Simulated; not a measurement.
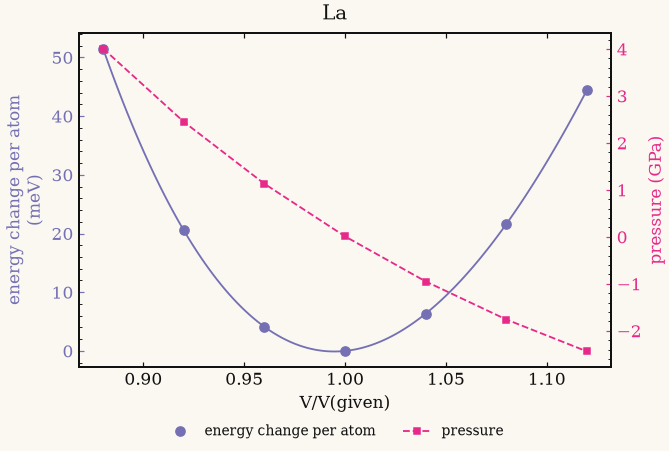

Plotted: energy change per atom and pressure against V/V(given) for La, space group P6/mmm (No. 191).

Cell as given: a = 6.089 Å, b = 6.089 Å, c = 3.742 Å, α = 90.00°, β = 90.00°, γ = 120.00°; 3 atoms.

Computed with an electronic-structure code: plane-wave DFT, scalar-relativistic PAW made under PBE with cores redone for the functional, no dispersion; the given relaxed cell is scaled uniformly, energy at zero smearing counts from the unscaled cell, pressure at the given Fermi-Dirac smearing is positive in compression. Level: BLYP, no spin polarisation.

wave cutoff 420 eV; smearing width 0.1 eV; k mesh 7×7×10.

V(given) is 40.04 Å³/atom; the printed pressures vanish at a volume slightly off the minimum of the energy fit, as a finite basis (Pulay stress) and smearing make them.

### How stiff is the solid, and where is its volume at rest?

A third-order Birch–Murnaghan fit gives V0 = 39.83 Å³/atom, B0 = 26.6 GPa and B′ = 3.0.

### Read off the course of the pressure.

It falls from 4.01 GPa at V/V(given) 0.88 to −2.44 GPa at 1.12, and changes sign near 1.00.

The computed values:

| V/V(given) | energy change per atom (meV) | pressure (GPa) |
| --- | --- | --- |
| 0.88 | 51.52 | 4.01 |
| 0.92 | 20.55 | 2.45 |
| 0.96 | 4.12 | 1.13 |
| 1.00 | 0.00 | 0.01 |
| 1.04 | 6.37 | −0.95 |
| 1.08 | 21.65 | −1.76 |
| 1.12 | 44.52 | −2.44 |

Time and hardware: 7 timed runs behind this (BLYP equation of state; inputs of 3 atoms) took 4.4 to 9.6 s of wall time each (median 5.5 s), on 2 threads (processor not recorded). The program was a development build.
